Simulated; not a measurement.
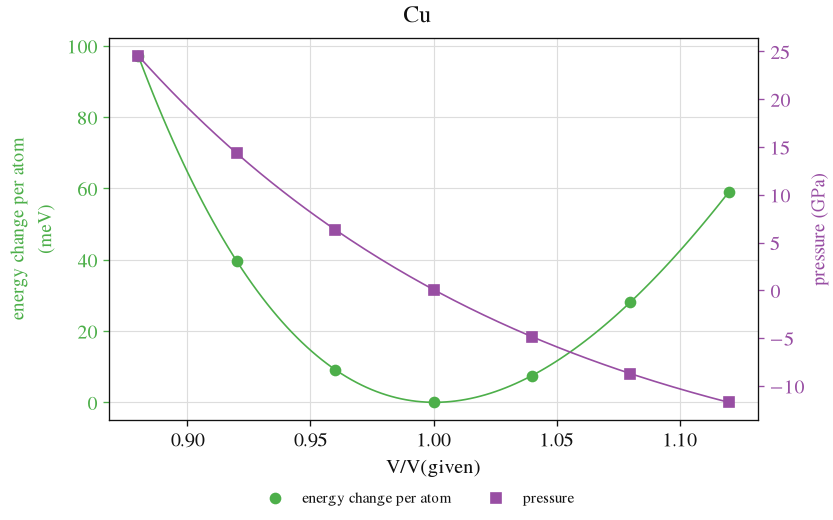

Caption: Energy change per atom and pressure against V/V(given) for Cu, space group Im-3m (No. 229).

V(given) is 12.00 Å³/atom.

A third-order Birch–Murnaghan fit gives V0 = 12.01 Å³/atom, B0 = 138 GPa and B′ = 5.0. The energy change per atom is 97.21 meV at V/V(given) 0.88 and 58.98 meV at 1.12; the lowest computed point is at V/V(given) 1.00 (0.00 meV). The pressure falls from 24.55 GPa at V/V(given) 0.88 to −11.72 GPa at 1.12, and changes sign near 1.00.

Calculation: plane-wave DFT, scalar-relativistic PAW made under PBE with cores redone for the functional, no dispersion; the given relaxed cell is scaled uniformly, energy at zero smearing counts from the unscaled cell, pressure at the given Fermi-Dirac smearing is positive in compression. Level: PBE, no spin polarisation.

- wave cutoff: 420 eV
- smearing width: 0.1 eV
- k mesh: 25×25×25

Cell as given: a = 2.498 Å, b = 2.498 Å, c = 2.498 Å, α = 109.47°, β = 109.47°, γ = 109.47°; 1 atom.

Time and hardware: 7 timed runs behind this (PBE equation of state) took 6.6 to 8.3 s of wall time each (median 7.5 s), on one thread (processor not recorded). The program was a development build.
